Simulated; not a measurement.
# InAs: single-point calculation

InAs (4 atoms in the cell), computed with DFT, PBE, PAW with the program's default frozen-core files, scalar-relativistic, no spin polarisation.

It belongs to a series of runs on one base structure; here: bulk in the slab's orientation, PAW files.

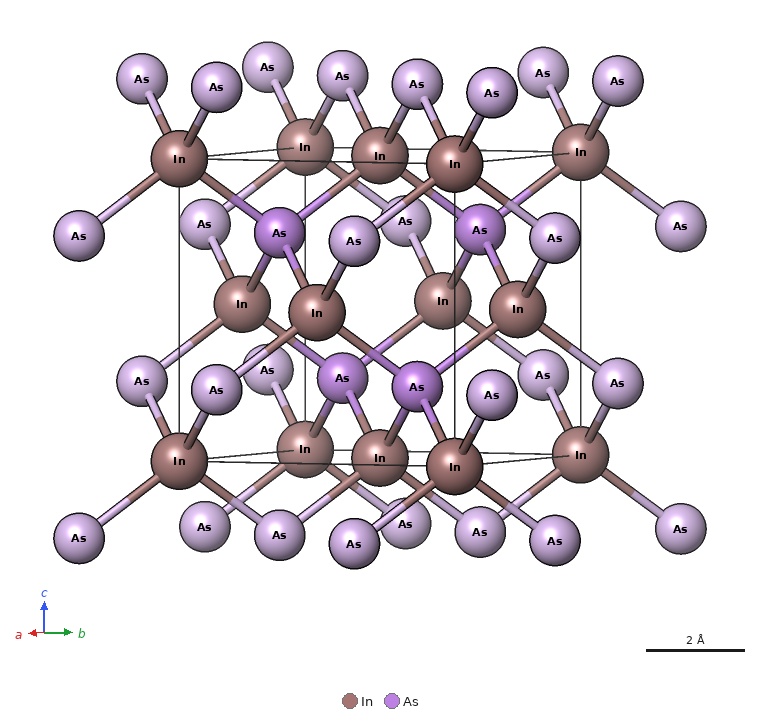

The structure as given in the input (ball-and-stick view of the cell 2 times as large as that of the calculation, set on its symmetry axes, seen at an oblique angle; neighbours outside the cell are drawn fainter). Near neighbours in the crystal (not all of them lie inside the picture): In has 4 As at 2.68 Å; As has 4 In at 2.68 Å.

Input file
```yaml
crystal:
  lattice:
    - [-3.0934757628, 3.0934757628, 0.0]
    - [0.0, 0.0, 6.1869515255]
    - [3.0934757628, 3.0934757628, 0.0]
  atoms:
    - { symbol: In, position: [0.0, 0.0, 0.0] }
    - { symbol: In, position: [0.5, 0.5, 0.5] }
    - { symbol: As, position: [0.0, 0.25, 0.5] }
    - { symbol: As, position: [0.5, 0.75, 0.0] }
kpoints:
  mp_grid: { grid: [6, 4, 6] }
scf:
  occupations: { method: fermi_dirac, width: 0.02 }
hamiltonian:
  xc: pbe
  pseudopotentials: { kind: paw }
output:
  forces: true
  stress: true
  eigenvalues: true
  write_density: true
  write_potential: true
  elf: true
  volumetric_format: npy
```

Run on 1 thread of Intel Xeon (Granite Rapids), 64 GiB of memory available, shared host.

Launch command:
```bash
dft run input.yaml --threads 1 --pin off --max-ram 3584MiB --backend cpu --events-out ev --progress --plain --runs-dir out
```

The program's output
```
Engine: dft, x86_64-unknown-linux-gnu
Pseudopotentials: kind: paw
Pseudopotential: In, paw, valence charge 13, recommended cutoff 420 eV (normal), In.paw
Pseudopotential: As, paw, valence charge 15, recommended cutoff 420 eV (normal), As.paw
Functional definition: PBE
  parameter kappa = 0.804
  parameter beta = 0.06672455060314922
  exchange = pbe_x(kappa = kappa, mu = beta*pi^2/3)
  correlation = pbe_c(beta = beta)
Crystal: 4 atoms, lattice volume = 118.413 Å³
Basis set: ecut = 420 eV, 2301 PW (Γ), exchange–correlation on 60×90×60 points (8 copies of the dense FFT grid, shifted against one another)
Bands: 34, of which v1, the nominal top of the filled ones, is band 28 counted from 1 (27 counted from 0)
Symmetry: 16 space group operations
Space group: F-43m (ITA 216), of the structure as read, at distance tolerance 4.9e-5 Å
k-points: 30 of 144 (time reversal used)
Non-local potential: In, projectors of the file, l = 0: 2, l = 1: 2, l = 2: 2, l = 3: 2
Non-local potential: As, projectors of the file, l = 0: 2, l = 1: 2, l = 2: 3, l = 3: 1
PAW form: soft (Blöchl's): semilocal exchange-correlation on the pseudo side does not see the compensation charge
PAW one-centre angular grid: In, 590 points (default); XC on 64 Gauss nodes
PAW one-centre angular grid: As, 590 points (default); XC on 64 Gauss nodes
Initial density: superposition of atomic densities (neutral atoms: chi_scale 0, normalization atom), corrected by the library's trained network
Initial wavefunctions: pseudopotential atomic-orbital guess
Functional: x = pbe(κ = 0.804, μ = 0.2195149727645171), c = pbe(β = 0.06672455060314922)
SCF iter   1: F=—  HF=-20908.933255 eV  |F-HF|=—  |Δ(HF+E_count)|=         —  Δρ=2.47e-3  dr2=1.63e-2  ethr=1.77e-3  ⟨swp⟩=6.4  Hψ=4092  notcnv=0
preconditioner: auto → Resta (q_TF=auto, 2.408 Å⁻¹)  ε∞=3.2  [insulator: Δε(μ)=0.780 eV  Ē_g=13.762 eV  σ=0.020 eV  W_gap=0.67  n_scr=28 (ndim 8)  ℏωp=20.5 eV  f_vac=0.124  D(μ)=0.47/eV (n_scr^D=0)  ε∞_Penn≈3.2]
SCF iter   2: F=—  HF=-20908.926827 eV  |F-HF|=—  |Δ(HF+E_count)|=   6.43e-3  Δρ=1.17e-3  dr2=2.88e-3  ethr=2.90e-5  ⟨swp⟩=2.0  Hψ=1924  notcnv=0  defer=55
SCF iter   3: F=—  HF=-20908.926473 eV  |F-HF|=—  |Δ(HF+E_count)|=   3.54e-4  Δρ=3.97e-4  dr2=3.69e-4  ethr=5.14e-6  ⟨swp⟩=3.0  Hψ=1623  notcnv=0  defer=55
SCF iter   4: F=—  HF=-20908.926598 eV  |F-HF|=—  |Δ(HF+E_count)|=   1.25e-4  Δρ=1.89e-4  dr2=6.79e-5  ethr=6.59e-7  ⟨swp⟩=2.0  Hψ=1150  notcnv=0  defer=55
SCF iter   5: F=—  HF=-20908.926697 eV  |F-HF|=—  |Δ(HF+E_count)|=   9.87e-5  Δρ=4.60e-5  dr2=3.02e-6  ethr=1.21e-7  ⟨swp⟩=3.0  Hψ=1806  notcnv=0  defer=55
SCF iter   6: F=—  HF=-20908.926699 eV  |F-HF|=—  |Δ(HF+E_count)|=   2.25e-6  Δρ=2.69e-5  dr2=5.97e-7  ethr=5.40e-9  ⟨swp⟩=2.0  Hψ=1806  notcnv=0  defer=55
SCF iter   7: F=-20908.926700 eV  HF=-20908.926700 eV  |F-HF|=4.26e-9  |Δ(HF+E_count)|=   8.26e-7  Δρ=6.59e-6  dr2=3.93e-8  ethr=1.79e-10  ⟨swp⟩=10.4  Hψ=7169  notcnv=0
SCF 1 converged in 7 iterations: F = -20908.926700 eV  dr2 = 3.93e-8
  greatest PAW one-centre occupation: 0.999 electrons in one spin orbital (limit 2), on the As atom at site 3 (counted from 0), in its partial waves of l = 2
SCF converged after 7 iterations
Free energy (F): -20908.926700 eV
Harris-Foulkes:  -20908.926700 eV  (|F-HF|=4.26e-9)
Internal energy: -20908.926139 eV  (E = F + TS)
E sigma→0 (E₀):  -20908.926420 eV
Entropy (-TS):   -0.000561 eV (-0.140 meV/atom)
Fermi energy:    6.977741 eV
--- Per-component energies (eV) ---
  E_band       = -666.047193
  E_kinetic    = 690.596726
  E_local      = -6732.941763  (includes V_loc(G=0)·N_el)
  E_nonlocal   = -606.769900
  E_hartree    = 3241.375442
  E_xc         = -587.738390
  E_vxc        = -355.407570  (∫ρ·V_xc dr)
  E_paw        = -11981.197853  (= ΣΔE_a)
  E_vpaw       = -144.264118  (= ΣTr[D̂ρ^β])
  E_aug_tail   = 0.000069  (compensation charges beyond the density's cutoff)
  E_ewald      = -4932.250470
  E_smearing   = -0.000561  (= −TS)
  E_closure    = 0.000000  (closes the sum)
  Σ components = -20908.926700   (vs F -20908.926700, Δ=0.00e0)
--- Forces (eV/Å), atoms counted from 1 ---
  atom   1  In    -0.00000000     0.00000000     0.00000000
  atom   2  In    -0.00000000     0.00000000     0.00000000
  atom   3  As     0.00000000    -0.00000000    -0.00000000
  atom   4  As     0.00000000    -0.00000000    -0.00000000
  max |Σ_I F_I| component: 2.99e-16 eV/Å
--- Stress (GPa, compression-positive) ---
        0.066752       0.000000       0.000000
        0.000000       0.066752      -0.000000
        0.000000      -0.000000      -0.055178
  P = ⅓ Tr σ = 0.0261 GPa (0.261 kbar)
--- Band table (eV; the first three rows and the last of 30) ---
  k-point 0: bands = ["-27.9378", "-27.9378", "-27.9374", "-27.9374", "-27.9364", "-27.9360", "-27.9324", "-27.9323", "-27.9300", "-27.9296", "-7.4426", "-7.3006", "-7.3006", "-7.3000", "-7.2368", "-7.2368", "-7.2300", "-7.2014", "-7.2003", "-7.1827", "-4.4794", "-2.7453", "1.4145", "4.8644", "4.8644", "6.4180", "6.9622", "6.9638", "6.9638", "8.6245", "9.0100", "10.8436", "10.8436", "10.8446"]
  k-point 1: bands = ["-27.9378", "-27.9377", "-27.9374", "-27.9374", "-27.9363", "-27.9360", "-27.9324", "-27.9323", "-27.9300", "-27.9297", "-7.4342", "-7.3188", "-7.2961", "-7.2926", "-7.2467", "-7.2409", "-7.2227", "-7.2016", "-7.2003", "-7.1865", "-4.3115", "-2.7385", "1.4713", "4.3033", "4.9289", "5.0199", "6.4856", "6.8714", "8.0773", "8.9258", "10.0569", "10.7557", "11.0117", "11.4550"]
  k-point 2: bands = ["-27.9378", "-27.9377", "-27.9376", "-27.9375", "-27.9361", "-27.9359", "-27.9323", "-27.9322", "-27.9299", "-27.9298", "-7.4157", "-7.3576", "-7.2841", "-7.2791", "-7.2613", "-7.2522", "-7.2095", "-7.2034", "-7.1978", "-7.1948", "-3.8566", "-2.8536", "1.6452", "3.3392", "3.9273", "5.4163", "5.4477", "6.5556", "8.9193", "9.2633", "11.1278", "11.5034", "11.8064", "12.0614"]
  k-point 29: bands = ["-27.9377", "-27.9377", "-27.9377", "-27.9377", "-27.9357", "-27.9357", "-27.9321", "-27.9321", "-27.9299", "-27.9299", "-7.4238", "-7.4238", "-7.2615", "-7.2615", "-7.2413", "-7.2413", "-7.2120", "-7.2120", "-7.1946", "-7.1946", "-2.7089", "-2.7089", "1.5394", "1.5394", "4.2929", "4.2929", "4.3847", "4.3847", "10.8816", "10.8816", "11.2346", "11.2346", "11.7773", "11.7773"]
```

File rho_z.tsv
```
# z_ang	rho[e/angstrom^3]
# format = dft-planar-average/11
# lattice	-3.093475763	3.093475763	0.000000000
# lattice	0.000000000	0.000000000	6.186951525
# lattice	3.093475763	3.093475763	0.000000000
# sites	4
# site	49	0.000000000	0.000000000	0.000000000
# site	49	0.000000000	3.093475763	3.093475763
# site	33	1.546737881	1.546737881	1.546737881
# site	33	-1.546737881	1.546737881	4.640213644
0.000000	1.085780e0
0.145828	9.780655e-1
0.291656	7.294285e-1
0.437484	4.788159e-1
0.583311	3.046708e-1
0.729139	2.080361e-1
0.874967	1.616812e-1
1.020795	1.433135e-1
1.166623	1.433135e-1
1.312451	1.616812e-1
1.458278	2.080361e-1
1.604106	3.046708e-1
1.749934	4.788159e-1
1.895762	7.294285e-1
2.041590	9.780655e-1
2.187418	1.085780e0
2.333246	9.780655e-1
2.479073	7.294285e-1
2.624901	4.788159e-1
2.770729	3.046708e-1
2.916557	2.080361e-1
3.062385	1.616812e-1
3.208213	1.433135e-1
3.354040	1.433135e-1
3.499868	1.616812e-1
3.645696	2.080361e-1
3.791524	3.046708e-1
3.937352	4.788159e-1
4.083180	7.294285e-1
4.229008	9.780655e-1
```

File v_z.tsv
```
# z_ang	v_es[eV]	v_tot[eV]
# format = dft-planar-average/11
# xc	pbe
# density_cutoff_ev	1680
# datasets	In=:simpson_from_first_knot:soft	As=:simpson_from_first_knot:soft
# lattice	-3.093475763	3.093475763	0.000000000
# lattice	0.000000000	0.000000000	6.186951525
# lattice	3.093475763	3.093475763	0.000000000
# sites	4
# site	49	0.000000000	0.000000000	0.000000000
# site	49	0.000000000	3.093475763	3.093475763
# site	33	1.546737881	1.546737881	1.546737881
# site	33	-1.546737881	1.546737881	4.640213644
0.000000	3.528888e0	-6.236257e0
0.145828	3.562608e0	-6.109339e0
0.291656	3.726027e0	-5.707870e0
0.437484	4.151304e0	-4.948080e0
0.583311	4.945870e0	-3.758783e0
0.729139	6.064790e0	-2.269675e0
0.874967	7.210639e0	-8.543148e-1
1.020795	7.911629e0	-1.570899e-2
1.166623	7.911629e0	-1.570899e-2
1.312451	7.210639e0	-8.543148e-1
1.458278	6.064790e0	-2.269675e0
1.604106	4.945870e0	-3.758783e0
1.749934	4.151304e0	-4.948080e0
1.895762	3.726027e0	-5.707870e0
2.041590	3.562608e0	-6.109339e0
2.187418	3.528888e0	-6.236257e0
2.333246	3.562608e0	-6.109339e0
2.479073	3.726027e0	-5.707870e0
2.624901	4.151304e0	-4.948080e0
2.770729	4.945870e0	-3.758783e0
2.916557	6.064790e0	-2.269675e0
3.062385	7.210639e0	-8.543148e-1
3.208213	7.911629e0	-1.570899e-2
3.354040	7.911629e0	-1.570899e-2
3.499868	7.210639e0	-8.543148e-1
3.645696	6.064790e0	-2.269675e0
3.791524	4.945870e0	-3.758783e0
3.937352	4.151304e0	-4.948080e0
4.083180	3.726027e0	-5.707870e0
4.229008	3.562608e0	-6.109339e0
```

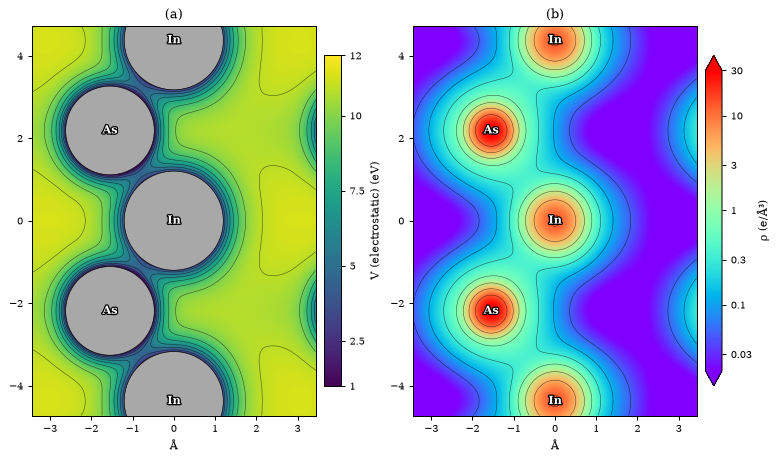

(a) electrostatic potential (local pseudopotential plus Hartree) felt by an electron; (b) valence charge density (pseudo) on the (101) plane of the conventional cell. Grey discs, where drawn, cover atomic cores. In–As (2.68 Å): the density is about 0.38 e/Å³ at the midpoint. Away from the nuclei the density in this plane falls to 0.01 e/Å³ at its lowest. Outside the cores the potential energy rises away from the atoms and is highest about 2.7 Å from the nearest atoms; outside the discs it spans about 10 eV, and its zero is arbitrary. Core electrons are frozen (PAW), so the fields are smoothed inside the atomic spheres.

Key numbers

- outcome: converged
- space group (tolerance 0.01 Å): F-43m (216)
- electrons treated: 56
- free energy: −20908.9267 eV
- Fermi energy: 6.978 eV
- pressure: 0.03 GPa
- largest force (length of the vector): under 0.001 eV/Å
- wall time: 5.9 s
- peak memory: 0.41 GiB
